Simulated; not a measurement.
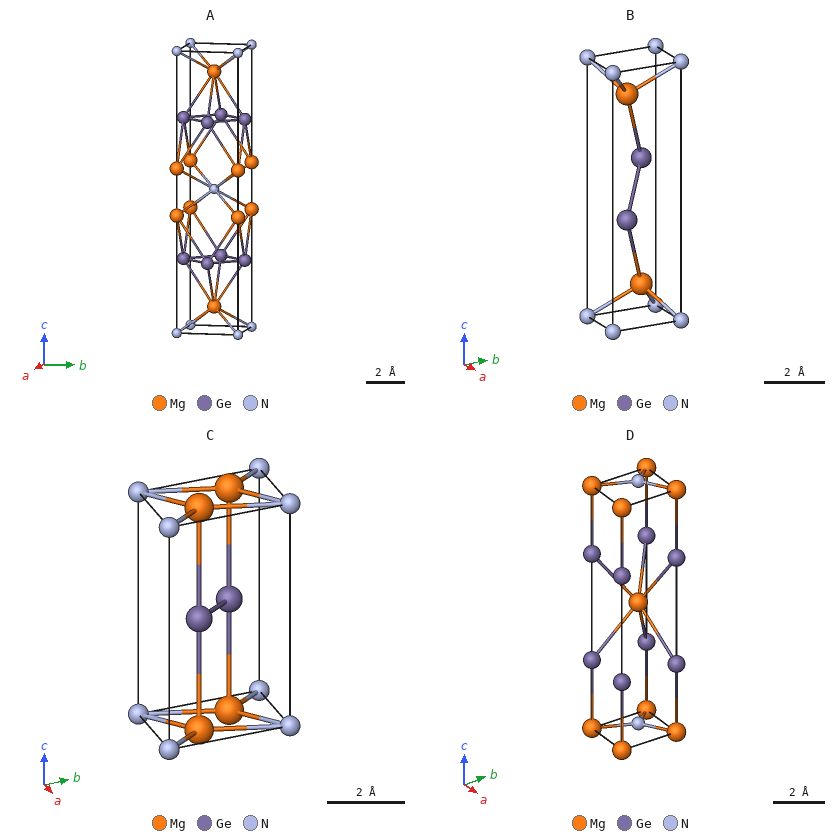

Four structures of Mg2Ge2N, each relaxed to rest (conventional cells in solid outline, small ones repeated, each panel with its own scale). Method: DFT PBE, scalar-relativistic, plane waves, PAW, without spin polarisation.

Give the type and space group of each panel.

Answer. A: 10 atoms a cell on a body-centred tetragonal lattice, I4/mmm; B: 5 atoms a cell on a primitive hexagonal lattice, P-3m1; C: 5 atoms a cell on a primitive hexagonal lattice, P6/mmm; D: 5 atoms a cell on a primitive hexagonal lattice, P-6m2.

Rank them by energy, lowest first.

Answer. B, then D (+676 meV/atom), A (+809 meV/atom) and C (+884 meV/atom), energies at zero smearing.

Collect the results in a table.

Answer.
| panel | structure | E − E(lowest) (meV/atom) | volume (Å³/atom) | gap (eV) |
| --- | --- | --- | --- | --- |
| B | P-3m1 | 0 | 16.4 | metal |
| D | P-6m2 | 676 | 19.7 | metal |
| A | I4/mmm | 809 | 17.7 | metal |
| C | P6/mmm | 884 | 18.1 | metal |

Some of these may be structure types tried for this composition rather than known phases, and the most stable form need not be among them. Gaps are taken on the k-mesh, the band path or extra points of each run.

Wall times with 5 atoms in the input: PBE cell relaxation (3 runs), 50 s to 4.7 min each; PBE single point, 1.8 min. They ran on one thread of Intel Xeon at 2.7 GHz. The times give a sense of scale, and aren't a controlled comparison. The hosts were shared with other jobs. The program was a development build.
